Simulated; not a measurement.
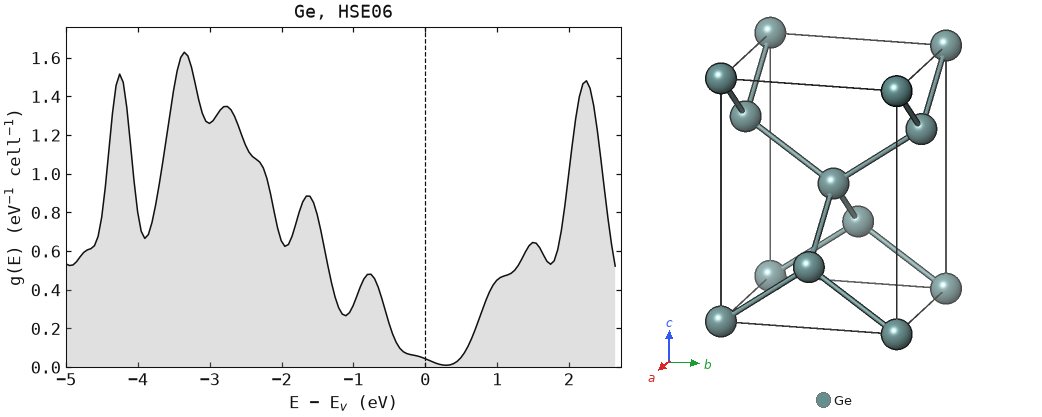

Density of states, beside the structure. Energies are counted from the top of the valence band. The curve is built from the levels of the k mesh with Gaussians 0.4 eV wide, which also blur the band edges.

System: Ge, space group I4_1/amd, 2 atoms in the cell, diamond type, uniaxial (z) strain −2.5%.

```cif
data_structure
_symmetry_space_group_name_H-M 'P 1'
_symmetry_Int_Tables_number 1
_cell_length_a 3.9631
_cell_length_b 3.9631
_cell_length_c 4.0119
_cell_angle_alpha 59.591
_cell_angle_beta 59.591
_cell_angle_gamma 60.817
_cell_volume 44.54
loop_
_atom_site_label
_atom_site_type_symbol
_atom_site_fract_x
_atom_site_fract_y
_atom_site_fract_z
_atom_site_occupancy
Ge1 Ge 0.00000 0.00000 0.00000 1
Ge2 Ge 0.25000 0.25000 0.25000 1
```

DFT, HSE06, plane waves, PAW, no spin polarisation, 6×6×6 k mesh, 420 eV cutoff.

Is there a gap at the Fermi level, and how wide?

There is a gap; over the k points computed it is 0.72 eV (indirect; the smallest direct gap is 0.90 eV).

Time and hardware: the HSE06 single point behind this (2 atoms in its input) took 44 s (wall time) on 4 threads (processor not recorded). The program was a development build.
